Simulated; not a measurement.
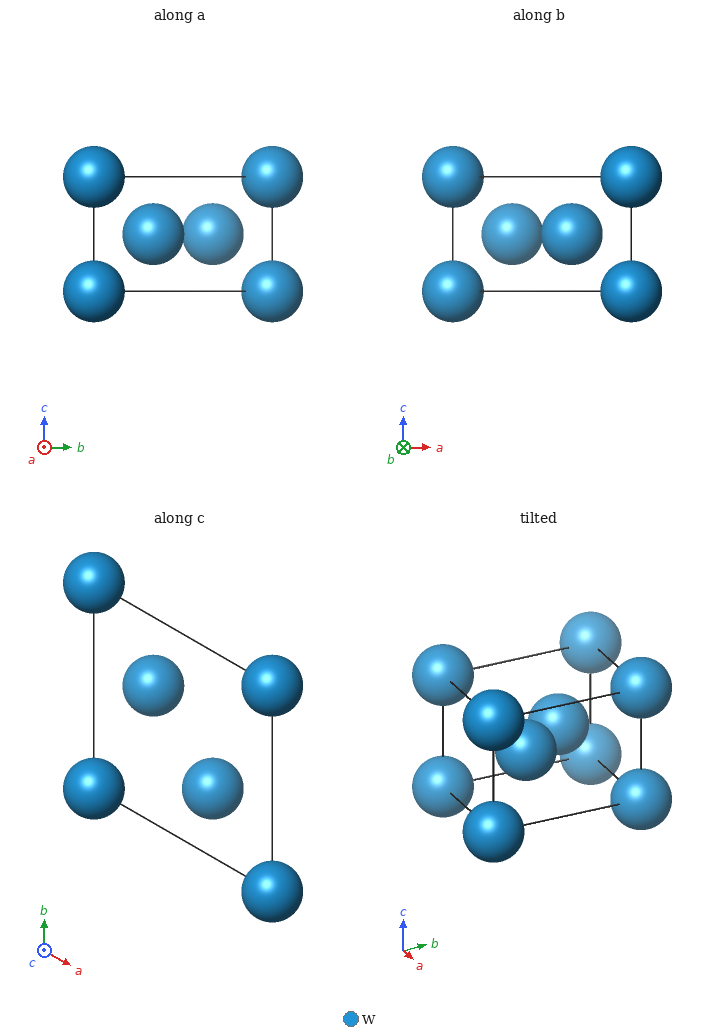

A spheres-only picture of a crystal structure, seen along the a axis, along the b axis, along the c axis and slightly off an axis. The frame is the conventional unit cell; atoms at its boundary are shown with their periodic copies.

Lattice parameters: a = 4.7334 Å, b = 4.7334 Å, c = 2.6322 Å, α = 90.000°, β = 90.000°, γ = 120.000°.

### Express the structure as a CIF in P1 with every atom of the cell.

```cif
data_structure
_symmetry_space_group_name_H-M 'P 1'
_symmetry_Int_Tables_number 1
_cell_length_a 4.7334
_cell_length_b 4.7334
_cell_length_c 2.6322
_cell_angle_alpha 90.000
_cell_angle_beta 90.000
_cell_angle_gamma 120.000
_cell_volume 51.07
loop_
_atom_site_label
_atom_site_type_symbol
_atom_site_fract_x
_atom_site_fract_y
_atom_site_fract_z
_atom_site_occupancy
W1 W 0.0000 0.0000 0.0000 1
W2 W 0.3333 0.6667 0.5000 1
W3 W 0.6667 0.3333 0.5000 1
```

The structure comes from a structure type filled with this element by a generator (whether the element takes this form wasn't checked). Earlier steps of the study may have refined or changed the cell and positions. The program was used for an electronic-structure calculation on it.

At this level of theory the cell isn't at rest (stretched, at -20 GPa), so its distances can differ from those at equilibrium, the more so the softer the solid.

Cost: the run behind this (3 atoms in its input) took 2.6 s on 2 threads (processor not recorded). The program was a development build.
